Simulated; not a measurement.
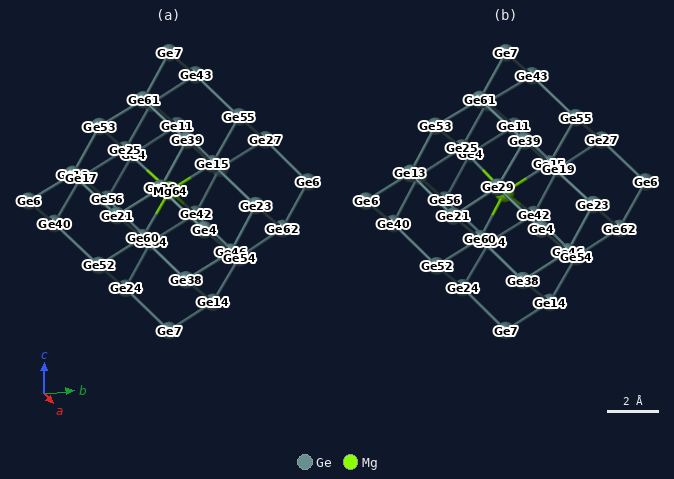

The structure of a defect cell of composition Ge₆₃Mg (cell charge −2) before (left) and after (right) a relaxation, at one scale.

The picture is a ball-and-stick view of the atoms within 5.8 Å of the atom that moves most (axes of the cell of the calculation), seen slightly off an axis.

These are results of DFT, PBEsol, PAW, plane waves, not measurements. Settings: plane-wave cutoff 420 eV; k-point mesh 1 × 1 × 1; mesh shifted by (0.25, 0.25, 0.25); no spin polarisation; atoms relaxed in a fixed cell; force threshold 0.03 eV/Å; at most 80 steps.

> What changed between the two?

The atom that moves furthest is the Mg atom (0.12 Å along [−1 −1 −1]). By element the largest moves are Mg 0.12 Å, Ge 0.09 Å. The lattice vectors keep their values. Some distances before and after: Ge–Mg 2.404 → 2.512 Å, Ge–Ge 2.541 → 2.469 Å, Ge–Ge 2.493 → 2.424 Å, Ge–Ge 2.508 → 2.443 Å. Bond angles that change, for instance: Ge–Ge–Mg 110.7° → 105.9°, Ge–Mg–Ge 110.7° → 106.5°, Ge–Ge–Mg 109.9° → 105.8°. After 3 geometry steps the energy has fallen by 0.645 eV per cell of the calculation. Largest force component: 0.75 eV/Å at the start, 0.01 eV/Å at the end. The run took 6.6 s on 1 × NVIDIA GB300 Max-Q with 8 threads of Arm Neoverse-V2, peak memory 2.2 GiB.

Limits of the set-up: the cell is charged, on a uniform background, and energies carry no finite-size correction.
